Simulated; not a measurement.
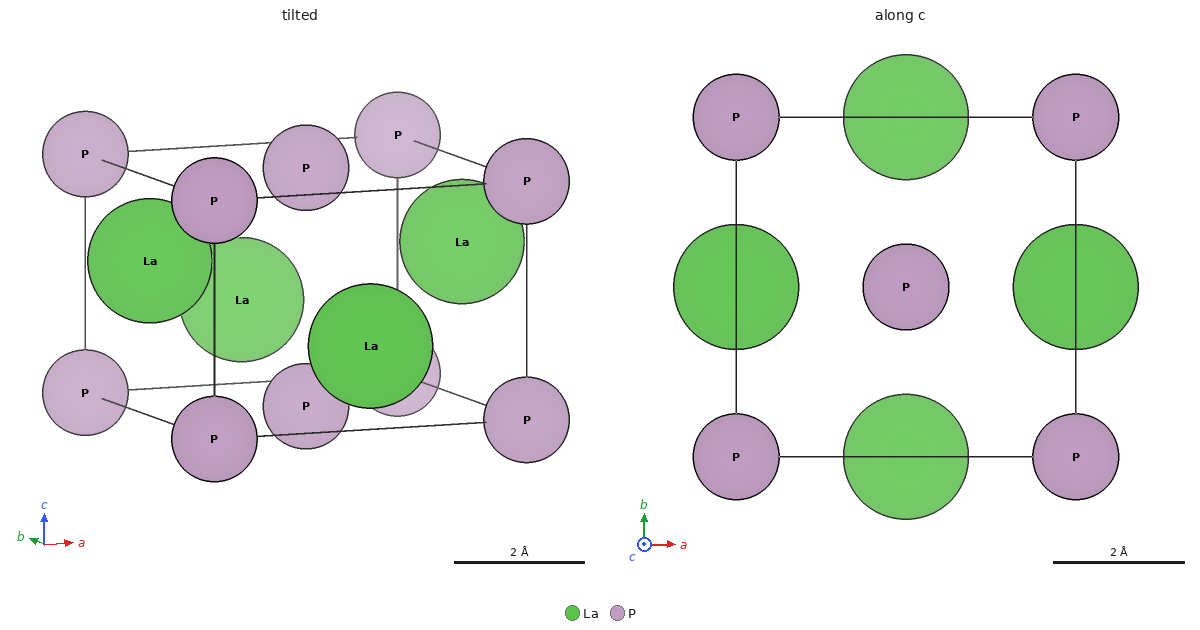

Shown here is a spheres-only view of the crystal, taken slightly off an axis and along the c axis. Atoms at the boundary of the conventional unit cell (the box) are drawn once for each face, edge or corner they touch.

LaP, space group P4/nmm (No. 129), a = 5.216 Å, b = 5.216 Å, c = 3.725 Å, α = 90.00°, β = 90.00°, γ = 90.00°. The initial geometry was a structure type filled with these elements by a generator (whether the compound takes this form wasn't checked). Earlier steps of the study, as a rule a relaxation of our own, may have changed the cell and positions, so they can lie some per cent off the listed ones. It went into a calculation with the program.

This one geometry was computed with an electronic-structure code (DFT, plane waves, PAW) at four levels of theory: PBEsol, PBE with spin-orbit coupling, LDA and r2SCAN.

Which level gives the highest pressure at this volume, and what does that say about its equilibrium volume?

Answer. Highest: PBE with spin-orbit coupling (0.0 GPa) and r2SCAN (0.5 GPa), which points to the largest equilibrium volume. Lowest, with the smallest volume: LDA (-4.6 GPa). Levels within 0.5 GPa of each other can't be told apart.

How does the band gap change with the level of theory?

Answer. All levels give a metal.

Collect the results in a table.

Answer.
| level | cutoff (eV) | k-mesh of the run's cell | gap (eV) | pressure (GPa) |
| --- | --- | --- | --- | --- |
| PBEsol | 420 | 8×8×10 | metal | -3.0 |
| PBE with spin-orbit coupling | 420 | 8×8×10 | metal | 0.0 |
| LDA | 420 | 8×8×10 | metal | -4.6 |
| r2SCAN | 500 | 8×8×10 | metal | 0.5 |

Gaps are taken on the k-mesh or band path of each run.

Wall times with 4 atoms in the input: LDA single point, 7 s; PBEsol single point, 7.1 s; r2SCAN single point, 17 s; PBE single point with spin-orbit coupling, 63 s. They ran on 2 threads of Arm Neoverse V2. Launch command: `dft run input.yaml --threads 2 --pin off --max-ram 2662MiB --backend cpu --events-out ev --progress --plain --runs-dir out`. This isn't a like-for-like benchmark. The hosts were shared, so the times are rough. The program was a development build.
